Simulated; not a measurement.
Wannier-function calculation, with input and output: SnS

- system: SnS (F-43m, 2 atoms in the cell)
- method: DFT, PBE, plane waves, PAW

The structure was built on a prototype by a generator. The geometry comes from this level: r2SCAN.

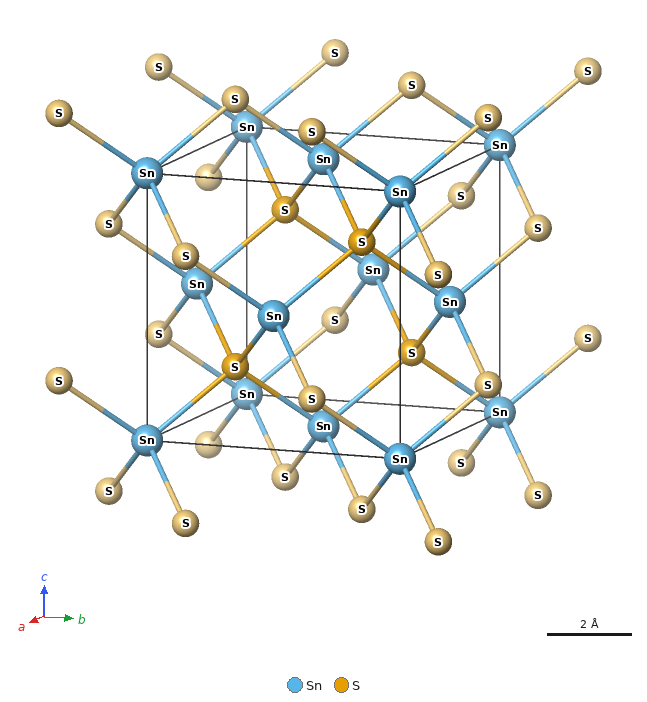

The input geometry (ball-and-stick view of the cell 4 times as large as that of the calculation, set on its symmetry axes, seen slightly off an axis; neighbours outside the cell are drawn fainter). An atom can appear more than once, as a periodic image. Near neighbours in the periodic cell (some may lie outside the picture): Sn has 4 S at 2.81 Å; S has 4 Sn at 2.81 Å.

### Input
```yaml
crystal:
  lattice:
    - [0.0, 3.2401255594, 3.2401255594]
    - [3.2401255594, 0.0, 3.2401255594]
    - [3.2401255594, 3.2401255594, 0.0]
  atoms:
    - { symbol: Sn, position: [0.0, 0.0, 0.0] }
    - { symbol: S, position: [0.25, 0.25, 0.25] }
kpoints:
  mp_grid: { grid: [6, 6, 6] }
  band_path:
    path:
      - [[0.0, 0.0, 0.0], [-0.5, -0.5, 2.170166950806e-33], [-0.375, -0.375, 0.25]]
      - [[-0.375, -2.696535542414e-18, 0.375], [0.0, 0.0, 0.0], [-1.133972417306e-17, -1.133972417306e-17, 0.5], [-0.5, -0.25, 0.25], [-0.5, -0.5, 2.170166950806e-33]]
    npoints: 10
hamiltonian:
  xc: pbe
scf:
  occupations: { method: fermi_dirac, width: 0.02 }
  n_extra_bands: 6
output:
  forces: false
  stress: false
  eigenvalues: true
  wannier:
    kmesh: [4, 4, 4]
    projections: []
    minimise: true
    write_hr: true
    conv_tol: 1.0e-08
    max_iter: 1000
```

Run on 4 threads of Arm Neoverse N1, 98 GiB of memory available, shared host.

Run as:
```bash
dft run input.yaml --threads 4 --pin off --max-ram 3686MiB --backend cpu --events-out ev --progress --plain --runs-dir out
```

### The program's output
```
Error: invalid value for `output.wannier.projections`: must list at least one trial orbital
```

### What the run reported

- outcome: refused by the program
- space group (tolerance 0.01 Å): F-43m (216)

### What went wrong

Some settings of this run were drawn to be unusual or wrong. The program refused the input: “invalid value for `output.wannier.projections`: must list at least one trial orbital”

Cost: the run behind this (2 atoms in its input) lasted 0.08 s of wall time on 4 threads of Arm Neoverse N1. The machine was shared, and the program was a development build.
